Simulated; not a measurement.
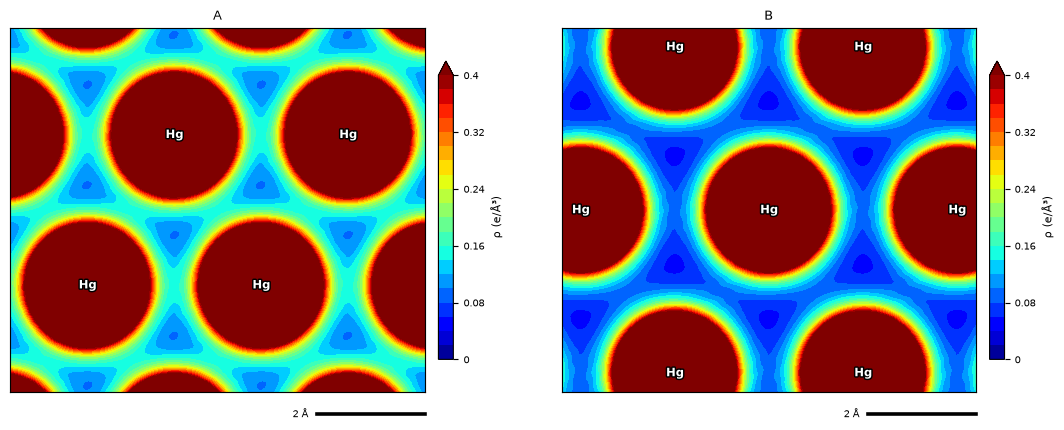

Hg. The valence electron density of two cells that differ in size, on the (100) plane of each (indices in the axes of the calculation cell), at one length scale and on one colour scale: B has 30.0 Å³ an atom and A 23.5.

Computed with an electronic-structure code, DFT, r2SCAN, plane waves (500 eV) with PAW, scalar-relativistic.

The density is the valence pseudo-density of a PAW calculation; it isn't the true density close to the nuclei.

> What changes from the larger cell to the smaller?

From the larger cell to the smaller, the shortest Hg–Hg contact goes from 3.49 to 3.22 Å, and the density at its midpoint from 0.09 to 0.15 e/Å³; the pressure goes from −0.8 to 3.4 GPa.

Cost: of two timed runs behind this (r2SCAN equation of state), the shorter took 7.6 s of wall time and the longer 8.8 s, on one thread of Intel Xeon Platinum 8259CL (Skylake/Cascade Lake). Shared hosts; development build.
